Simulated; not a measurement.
## Run report: MgPd, geometry relaxation (part 1 of 2)

- system: MgPd (slab, 6 atoms in the cell)
- method: DFT, PBE, PAW with the program's default frozen-core files, scalar-relativistic, no spin polarisation

It belongs to a series of runs on one base structure; here: atoms relaxed, PAW files.

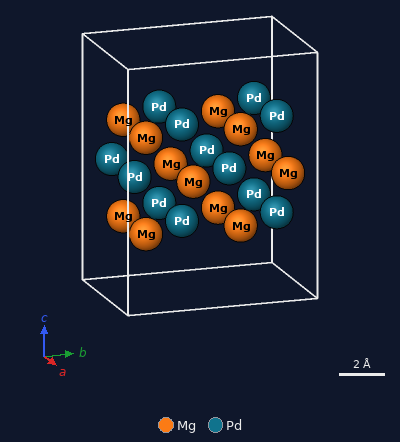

*The starting structure (spheres-only view of the 2 × 2 repeat of the cell, with the vacuum cut short, seen slightly off an axis).*

## Summary

| quantity | value |
| --- | --- |
| outcome | converged |
| electrons treated | 84 |
| free energy | −26692.3891 eV |
| Fermi energy | 1.700 eV |
| final volume | 294.62 Å³ |
| largest force (length of the vector) at the end | under 0.001 eV/Å |
| hardware | 2 threads of Arm Neoverse V1, 24 GiB of memory available, shared host |
| wall time | 72 s (CPU time 2.4 min) |
| peak memory | 0.64 GiB |

## Remarks

The program warns: the SCF threshold is looser than advised for the printed stress.

## The input
```yaml
crystal:
  lattice:
    - [3.1872684232, 0.0, 0.0]
    - [0.0, 4.5074782311, 0.0]
    - [0.0, 0.0, 20.5075]
  atoms:
    - { symbol: Mg, position: [0.75, 0.25, 0.3901017132] }
    - { symbol: Pd, position: [0.25, 0.75, 0.3901017132] }
    - { symbol: Mg, position: [0.75, 0.75, 0.5] }
    - { symbol: Pd, position: [0.25, 0.25, 0.5] }
    - { symbol: Mg, position: [0.75, 0.25, 0.6098982868] }
    - { symbol: Pd, position: [0.25, 0.75, 0.6098982868] }
kpoints:
  mp_grid: { grid: [10, 7, 1] }
scf:
  occupations: { method: fermi_dirac, width: 0.1 }
hamiltonian:
  xc: pbe
  pseudopotentials: { kind: paw }
output:
  forces: true
  stress: true
  eigenvalues: true
relax:
  f_tol: 0.01
  max_steps: 40
efield:
  axis: 3
  amplitude: 0
  dipole_correction: true
```

Launched with:
```bash
dft run input.yaml --threads 2 --pin off --max-ram 5120MiB --backend cpu --events-out ev --progress --plain --runs-dir out
```

## The program's output
```
Warning: output.stress: scf.convergence.dr2_threshold = 1e-7 eV (the SCF's general default) is looser than the 6e-10 eV advised for a printed stress (1e-10 eV for each atom of the cell: 6). What an SCF threshold leaves in a stress goes as its square root, and in the free energy as the threshold itself, and one threshold admits the most on a small cell: of the crystals measured, under no hybrid functional and no lock of the moments, on runs that ended without the residual-converged pass, on stresses that held no estimate of that error, the worst erred by over 100 MPa in a component at 1e-7 eV an atom and by under 5 at 1e-10. Every solve of this run answers to scf.convergence.dr2_threshold, and the tensor of one is reported: a single SCF on the reported geometry and on this run's grids (its basis.xc_grid and basis.ecutrho_ratio typed), with scf.convergence.dr2_threshold at 6e-10 eV or tighter, prints it and tightens no other solve. Else set scf.convergence.dr2_threshold to 6e-10 eV or tighter. The threshold is an SCF's pass mark: one that does not reach it within its budget of iterations ends unconverged, or closes short of it on a stop that the run arms, and scf.convergence.dr2_threshold's page says what that costs each kind of run
Engine: dft, aarch64-unknown-linux-gnu
Pseudopotentials: kind: paw
Pseudopotential: Mg, paw, valence charge 10, recommended cutoff 420 eV (normal), Mg.paw
Pseudopotential: Pd, paw, valence charge 18, recommended cutoff 420 eV (normal), Pd.paw
Functional definition: PBE
  parameter kappa = 0.804
  parameter beta = 0.06672455060314922
  exchange = pbe_x(kappa = kappa, mu = beta*pi^2/3)
  correlation = pbe_c(beta = beta)
Crystal: 6 atoms, lattice volume = 294.622 Å³
Basis set: ecut = 420 eV, 5745 PW (Γ), exchange–correlation on 48×64×288 points (8 copies of the dense FFT grid, shifted against one another)
Bands: 51, of which v1, the nominal top of the filled ones, is band 42 counted from 1 (41 counted from 0)
Symmetry: 4 space group operations
k-points: 24 of 70
Non-local potential: Mg, projectors of the file, l = 0: 3, l = 1: 2, l = 2: 1
Non-local potential: Pd, projectors of the file, l = 0: 2, l = 1: 2, l = 2: 2, l = 3: 1
PAW form: soft (Blöchl's): semilocal exchange-correlation on the pseudo side does not see the compensation charge
PAW one-centre angular grid: Mg, 110 points (default); XC on 64 Gauss nodes
PAW one-centre angular grid: Pd, 590 points (default); XC on 64 Gauss nodes
Initial density: superposition of atomic densities (neutral atoms: chi_scale 0, normalization atom), corrected by the library's trained network
Initial wavefunctions: pseudopotential atomic-orbital guess
Functional: x = pbe(κ = 0.804, μ = 0.2195149727645171), c = pbe(β = 0.06672455060314922)
SCF iter   1: F=—  HF=-26692.310583 eV  |F-HF|=—  |Δ(HF+E_count)|=         —  Δρ=2.12e-3  dr2=2.58e-2  ethr=1.77e-3  p=0.000 e·Å  D=5.40e-14 V/Å  ΔV_dip=-0.00 eV  dr2_dipole=2.08e-8  V_vac-E_F(+/−)=4.30/4.30 eV  ⟨swp⟩=12.5  Hψ=6261  notcnv=0  defer=16
efield: sawtooth ramp at fractional position 0.9500 (placed from the atoms, in the widest stretch of the axis that holds none; the zero of the levels goes with the place), width 0.1000; the density the first Hamiltonian is built on has a dipole p = 0.000 e·Å; the dipole correction subtracts the counter field D = 5.40e-14 V/Å, which shifts the + side's vacuum level by -0.00 eV against the − side's; the planar-averaged density in the ramp window peaks in size at 1.6e-5 e/Å³
preconditioner: auto → LDOS  [metal: Δε(μ)=0.074 eV  Ē_g=6.317 eV  σ=0.100 eV  W_gap=0.18  n_scr=50 (ndim 8)  ℏωp=13.0 eV  f_vac=0.599  D(μ)=2.47/eV (n_scr^D=8)  β→1.0]
SCF iter   2: F=—  HF=-26692.310790 eV  |F-HF|=—  |Δ(HF+E_count)|=   2.08e-4  Δρ=1.78e-3  dr2=1.05e-2  ethr=3.07e-5  p=-0.000 e·Å  D=-1.62e-5 V/Å  ΔV_dip=0.00 eV  dr2_dipole=3.11e-8  V_vac-E_F(+/−)=4.27/4.27 eV  ⟨swp⟩=2.1  Hψ=1969  notcnv=0  defer=34
SCF iter   3: F=—  HF=-26692.309550 eV  |F-HF|=—  |Δ(HF+E_count)|=   1.24e-3  Δρ=8.86e-4  dr2=2.50e-3  ethr=1.25e-5  p=-0.000 e·Å  D=-1.05e-6 V/Å  ΔV_dip=0.00 eV  dr2_dipole=1.26e-9  V_vac-E_F(+/−)=4.26/4.26 eV  ⟨swp⟩=2.0  Hψ=2300  notcnv=0  defer=34
SCF iter   4: F=—  HF=-26692.309158 eV  |F-HF|=—  |Δ(HF+E_count)|=   3.92e-4  Δρ=2.00e-4  dr2=1.38e-4  ethr=2.98e-6  p=-0.000 e·Å  D=-1.68e-7 V/Å  ΔV_dip=0.00 eV  dr2_dipole=1.46e-11  V_vac-E_F(+/−)=4.25/4.25 eV  ⟨swp⟩=2.0  Hψ=1550  notcnv=0  defer=34
SCF iter   5: F=—  HF=-26692.309209 eV  |F-HF|=—  |Δ(HF+E_count)|=   5.13e-5  Δρ=6.00e-5  dr2=1.33e-5  ethr=1.64e-7  p=0.000 e·Å  D=9.74e-8 V/Å  ΔV_dip=-0.00 eV  dr2_dipole=1.99e-13  V_vac-E_F(+/−)=4.25/4.25 eV  ⟨swp⟩=2.0  Hψ=1831  notcnv=0  defer=32
iter 6 did not close the SCF: its close was put off until two iterations running show no level that it waits for move by more than its bar (scf_convergence_deferred on its scf_iter line)
SCF iter   6: F=-26692.309209 eV  HF=-26692.309209 eV  |F-HF|=3.19e-7  |Δ(HF+E_count)|=   3.94e-7  Δρ=1.56e-5  dr2=8.59e-7  ethr=2.98e-9  p=-0.000 e·Å  D=-1.95e-7 V/Å  ΔV_dip=0.00 eV  dr2_dipole=9.20e-17  V_vac-E_F(+/−)=4.25/4.25 eV  ⟨swp⟩=15.3  Hψ=5903  notcnv=0
iter 7 did not close the SCF: its close was put off until two iterations running show no level that it waits for move by more than its bar (scf_convergence_deferred on its scf_iter line)
SCF iter   7: F=-26692.309209 eV  HF=-26692.309209 eV  |F-HF|=3.40e-8  |Δ(HF+E_count)|=   1.45e-7  Δρ=4.33e-6  dr2=5.84e-8  ethr=1.02e-9  p=0.000 e·Å  D=2.82e-8 V/Å  ΔV_dip=-0.00 eV  dr2_dipole=1.28e-13  V_vac-E_F(+/−)=4.25/4.25 eV  ⟨swp⟩=4.3  Hψ=4640  notcnv=0
SCF iter   8: F=-26692.309209 eV  HF=-26692.309209 eV  |F-HF|=5.18e-9  |Δ(HF+E_count)|=   5.62e-8  Δρ=2.37e-6  dr2=2.02e-8  ethr=6.96e-11  p=-0.000 e·Å  D=-4.33e-8 V/Å  ΔV_dip=0.00 eV  dr2_dipole=6.59e-14  V_vac-E_F(+/−)=4.25/4.25 eV  ⟨swp⟩=4.6  Hψ=3725  notcnv=0
SCF 1 converged in 8 iterations: F = -26692.309209 eV  dr2 = 2.02e-8
  greatest PAW one-centre occupation: 1.000 electrons in one spin orbital (limit 2), on the Mg atom at site 2 (counted from 0), in its partial waves of l = 0
relax step   1: F+E_penalty+E_count = -26692.30920913 eV  Δ(F+E_penalty+E_count) = +0.000e0 eV  max|allowed force component| = 4.769e-1 eV/Å  Δτ_max = 0.0000 Å  (8 SCF iters, dr2 threshold 2.50e-6 eV, accepted)
Initial density: handed on by an earlier stage of this run
Initial wavefunctions: those handed on with the density
iter 1 solved again at ethr=2.06e-4 eV; its pass at ethr=3.10e-3 eV (dr2=1.73e-1 eV) is discarded
SCF iter   1: F=—  HF=-26692.441266 eV  |F-HF|=—  |Δ(HF+E_count)|=         —  Δρ=8.11e-3  dr2=1.87e-1  ethr=2.06e-4  p=-0.000 e·Å  D=-4.33e-8 V/Å  ΔV_dip=0.00 eV  dr2_dipole=1.00e-13  V_vac-E_F(+/−)=4.22/4.22 eV  ⟨swp⟩=1.7  Hψ=4533  notcnv=0  defer=29
efield: sawtooth ramp at fractional position 0.9500 (handed on by an earlier solve), width 0.1000; the density the first Hamiltonian is built on has a dipole p = -0.000 e·Å; the dipole correction subtracts the counter field D = -4.33e-8 V/Å, which shifts the + side's vacuum level by +0.00 eV against the − side's; the planar-averaged density in the ramp window peaks in size at 5.6e-6 e/Å³
preconditioner: auto → LDOS  [metal: Δε(μ)=0.079 eV  Ē_g=6.338 eV  σ=0.100 eV  W_gap=0.19  n_scr=50 (ndim 8)  ℏωp=13.0 eV  f_vac=0.602  D(μ)=2.70/eV (n_scr^D=8)  β→1.0]
SCF iter   2: F=—  HF=-26692.451408 eV  |F-HF|=—  |Δ(HF+E_count)|=   1.01e-2  Δρ=8.01e-3  dr2=3.49e-1  ethr=2.06e-4  p=0.000 e·Å  D=3.04e-8 V/Å  ΔV_dip=-0.00 eV  dr2_dipole=6.69e-14  V_vac-E_F(+/−)=4.22/4.22 eV  ⟨swp⟩=2.8  Hψ=2319  notcnv=0  defer=29
SCF iter   3: F=—  HF=-26692.387101 eV  |F-HF|=—  |Δ(HF+E_count)|=   6.43e-2  Δρ=1.07e-3  dr2=3.96e-3  ethr=2.06e-4  p=-0.000 e·Å  D=-4.25e-8 V/Å  ΔV_dip=0.00 eV  dr2_dipole=1.28e-14  V_vac-E_F(+/−)=4.13/4.13 eV  ⟨swp⟩=2.0  Hψ=2203  notcnv=0  defer=33
SCF iter   4: F=—  HF=-26692.386968 eV  |F-HF|=—  |Δ(HF+E_count)|=   1.33e-4  Δρ=7.46e-4  dr2=1.76e-3  ethr=4.72e-6  p=0.000 e·Å  D=7.57e-8 V/Å  ΔV_dip=-0.00 eV  dr2_dipole=1.83e-13  V_vac-E_F(+/−)=4.10/4.10 eV  ⟨swp⟩=3.1  Hψ=2409  notcnv=0  defer=39
SCF iter   5: F=—  HF=-26692.386695 eV  |F-HF|=—  |Δ(HF+E_count)|=   2.74e-4  Δρ=9.73e-5  dr2=5.32e-5  ethr=2.10e-6  p=0.000 e·Å  D=4.82e-8 V/Å  ΔV_dip=-0.00 eV  dr2_dipole=7.79e-15  V_vac-E_F(+/−)=4.09/4.09 eV  ⟨swp⟩=2.0  Hψ=1550  notcnv=0  defer=39
SCF iter   6: F=-26692.386718 eV  HF=-26692.386721 eV  |F-HF|=2.56e-6  |Δ(HF+E_count)|=   2.63e-5  Δρ=4.30e-5  dr2=5.59e-6  ethr=1.69e-8  p=-0.000 e·Å  D=-9.04e-9 V/Å  ΔV_dip=0.00 eV  dr2_dipole=4.01e-14  V_vac-E_F(+/−)=4.08/4.08 eV  ⟨swp⟩=13.7  Hψ=5696  notcnv=0
SCF 2 converged in 6 iterations: F = -26692.386718 eV  dr2 = 5.59e-6
relax step   2: F+E_penalty+E_count = -26692.38671825 eV  Δ(F+E_penalty+E_count) = -7.751e-2 eV  max|allowed force component| = 6.843e-2 eV/Å  Δτ_max = 0.1482 Å  (6 SCF iters, dr2 threshold 1.42e-5 eV, accepted)
SCF iter   1: F=—  HF=-26692.389297 eV  |F-HF|=—  |Δ(HF+E_count)|=         —  Δρ=9.33e-4  dr2=2.27e-3  ethr=1.02e-4  p=-0.000 e·Å  D=-9.04e-9 V/Å  ΔV_dip=0.00 eV  dr2_dipole=2.45e-14  V_vac-E_F(+/−)=4.08/4.08 eV  ⟨swp⟩=4.2  Hψ=2659  notcnv=0  defer=36
efield: sawtooth ramp at fractional position 0.9500 (handed on by an earlier solve), width 0.1000; the density the first Hamiltonian is built on has a dipole p = -0.000 e·Å; the dipole correction subtracts the counter field D = -9.04e-9 V/Å, which shifts the + side's vacuum level by +0.00 eV against the − side's; the planar-averaged density in the ramp window peaks in size at 4.3e-6 e/Å³
preconditioner: auto → LDOS  [metal: Δε(μ)=0.056 eV  Ē_g=6.312 eV  σ=0.100 eV  W_gap=0.14  n_scr=50 (ndim 8)  ℏωp=13.0 eV  f_vac=0.602  D(μ)=2.74/eV (n_scr^D=8)  β→1.0]
SCF iter   2: F=—  HF=-26692.389371 eV  |F-HF|=—  |Δ(HF+E_count)|=   7.42e-5  Δρ=7.47e-4  dr2=2.46e-3  ethr=2.70e-6  p=0.000 e·Å  D=2.10e-8 V/Å  ΔV_dip=-0.00 eV  dr2_dipole=3.69e-14  V_vac-E_F(+/−)=4.08/4.08 eV  ⟨swp⟩=3.3  Hψ=2825  notcnv=0  defer=35
SCF iter   3: F=—  HF=-26692.388938 eV  |F-HF|=—  |Δ(HF+E_count)|=   4.33e-4  Δρ=2.52e-4  dr2=1.92e-4  ethr=2.70e-6  p=0.000 e·Å  D=8.65e-10 V/Å  ΔV_dip=-0.00 eV  dr2_dipole=5.59e-15  V_vac-E_F(+/−)=4.09/4.09 eV  ⟨swp⟩=2.0  Hψ=1703  notcnv=0  defer=35
SCF iter   4: F=—  HF=-26692.389046 eV  |F-HF|=—  |Δ(HF+E_count)|=   1.08e-4  Δρ=9.21e-5  dr2=2.61e-5  ethr=2.28e-7  p=0.000 e·Å  D=6.10e-9 V/Å  ΔV_dip=-0.00 eV  dr2_dipole=2.82e-15  V_vac-E_F(+/−)=4.08/4.08 eV  ⟨swp⟩=2.1  Hψ=1617  notcnv=0  defer=35
SCF iter   5: F=—  HF=-26692.389043 eV  |F-HF|=—  |Δ(HF+E_count)|=   3.31e-6  Δρ=1.16e-5  dr2=6.32e-7  ethr=3.10e-8  p=0.000 e·Å  D=4.65e-9 V/Å  ΔV_dip=-0.00 eV  dr2_dipole=9.37e-16  V_vac-E_F(+/−)=4.08/4.08 eV  ⟨swp⟩=2.0  Hψ=1612  notcnv=0  defer=35
iter 6 did not close the SCF: its close was put off until two iterations running show no level that it waits for move by more than its bar (scf_convergence_deferred on its scf_iter line)
SCF iter   6: F=-26692.389044 eV  HF=-26692.389044 eV  |F-HF|=1.28e-7  |Δ(HF+E_count)|=   1.06e-6  Δρ=3.76e-6  dr2=6.92e-8  ethr=3.48e-10  p=0.000 e·Å  D=1.20e-8 V/Å  ΔV_dip=-0.00 eV  dr2_dipole=1.48e-14  V_vac-E_F(+/−)=4.08/4.08 eV  ⟨swp⟩=12.4  Hψ=5314  notcnv=0
iter 7 did not close the SCF: its close was put off until two iterations running show no level that it waits for move by more than its bar (scf_convergence_deferred on its scf_iter line)
SCF iter   7: F=-26692.389044 eV  HF=-26692.389044 eV  |F-HF|=2.76e-9  |Δ(HF+E_count)|=   1.42e-7  Δρ=1.00e-6  dr2=4.86e-9  ethr=8.24e-11  p=0.000 e·Å  D=1.05e-8 V/Å  ΔV_dip=-0.00 eV  dr2_dipole=3.72e-15  V_vac-E_F(+/−)=4.08/4.08 eV  ⟨swp⟩=5.1  Hψ=4258  notcnv=0
SCF iter   8: F=-26692.389044 eV  HF=-26692.389044 eV  |F-HF|=1.60e-10  |Δ(HF+E_count)|=   4.89e-9  Δρ=1.97e-7  dr2=1.01e-10  ethr=5.79e-12  p=0.000 e·Å  D=1.73e-8 V/Å  ΔV_dip=-0.00 eV  dr2_dipole=2.67e-17  V_vac-E_F(+/−)=4.08/4.08 eV  ⟨swp⟩=3.0  Hψ=3448  notcnv=0
SCF 3 converged in 8 iterations: F = -26692.389044 eV  dr2 = 1.01e-10
relax step   3: F+E_penalty+E_count = -26692.38904376 eV  Δ(F+E_penalty+E_count) = -2.326e-3 eV  max|allowed force component| = 1.431e-2 eV/Å  Δτ_max = 0.0275 Å  (8 SCF iters, dr2 threshold 2.93e-7 eV, accepted)
```
